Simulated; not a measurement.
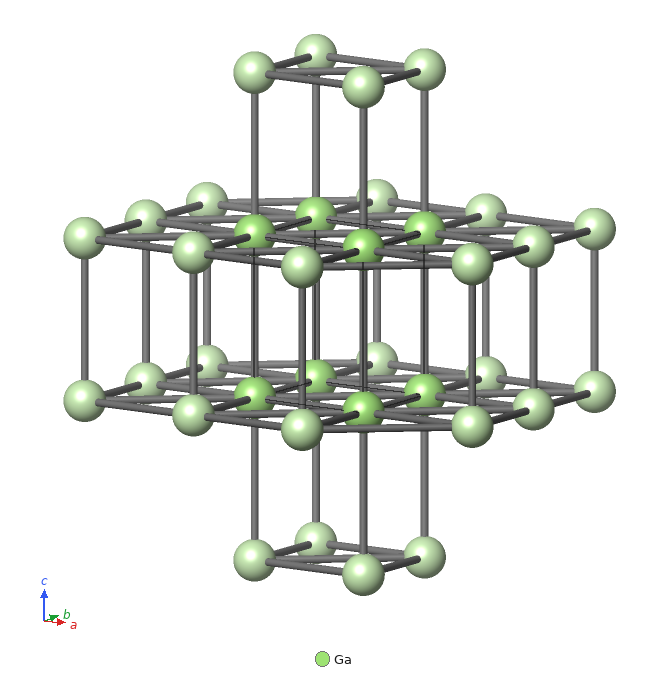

The figure gives a ball-and-stick picture of the atoms, viewed slightly off an axis. Thin lines show the unit cell, with boundary atoms drawn in all their periodic places. The first bonded neighbours in the surrounding cells are also shown, in fainter colours.

Ga, a = 2.865 Å, b = 2.870 Å, c = 2.725 Å, α = 90.00°, β = 90.00°, γ = 119.94°. Within 0.01 Å the space group is P6/mmm (No. 191), primitive hexagonal: simple hexagonal. It goes back to a random cell made by a generator, so it need not be a real form of the element. Earlier steps of the study, as a rule a relaxation of our own, may have changed the cell and positions, so they can lie some per cent off the listed ones. A calculation with the program used it as input.

This one geometry was computed with an electronic-structure code (DFT, plane waves, PAW) at three levels of theory: PBE, r2SCAN and PBEsol.

> Which level gives the highest pressure at this volume, and what does that say about its equilibrium volume?

Highest: PBE (0.0 GPa), which points to the largest equilibrium volume. Lowest, with the smallest volume: PBEsol (-3.4 GPa). Levels within 0.5 GPa of each other can't be told apart.

> How does the band gap change with the level of theory?

All levels give a metal.

> Collect the results in a table.

| level | cutoff (eV) | k-mesh of the run's cell | gap (eV) | pressure (GPa) |
| --- | --- | --- | --- | --- |
| PBE | 420 | 22×22×20 | metal | 0.0 |
| r2SCAN | 500 | 22×22×20 | metal | -2.8 |
| PBEsol | 420 | 22×22×20 | metal | -3.4 |

Gaps are taken on the k-mesh or band path of each run.

Wall-clock times: PBE single point, 53 s; PBEsol single point, 57 s; r2SCAN single point, 99 s. They ran on one thread of Intel Xeon at 2.7 GHz. Launch command: `dft run input.yaml --threads 1 --pin off --max-ram 2560MiB --backend cpu --events-out ev --progress --plain --runs-dir out`. Each time covers all that its run computed. The hosts were shared, and the program was a development build.
